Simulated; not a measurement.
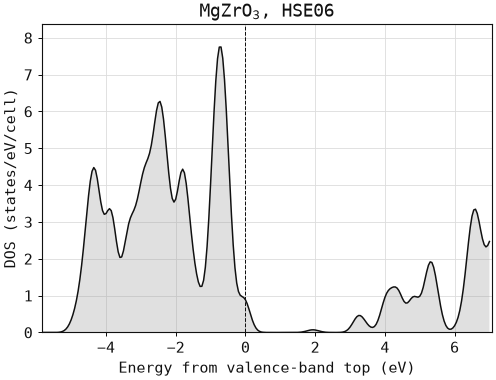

Density of states. Energies are counted from the top of the valence band. The curve is built from the levels of the k mesh with Gaussians 0.4 eV wide, which also blur the band edges.

Structure: MgZrO₃, space group P4/mmm, 5 atoms in the cell, cubic perovskite type, uniaxial (z) strain +1.5%.

Level of theory: DFT, HSE06, plane waves, PAW, no spin polarisation, 4×4×4 k mesh, 420 eV cutoff.

**Is there a gap at the Fermi level, and how wide?**

There is a gap; over the k points computed it is 1.94 eV (indirect; the smallest direct gap is 2.47 eV).

**How wide is the upper valence band?**

The upper group of valence states starts about 4.9 eV under the valence-band top, with a gap beneath it; it holds about 18 electrons a cell.

**Where is the tallest peak of the filled states in the window?**

Within the window shown, the tallest peak of the filled states lies 0.7 eV under the valence-band top, at about 7.8 states per eV and cell.

Time and hardware: the HSE06 single point behind this (5 atoms in its input) needed 85 s of wall time on 4 threads of Intel Xeon at 2.5 GHz (Skylake/Cascade Lake). The host was shared with other jobs. The program was a development build.
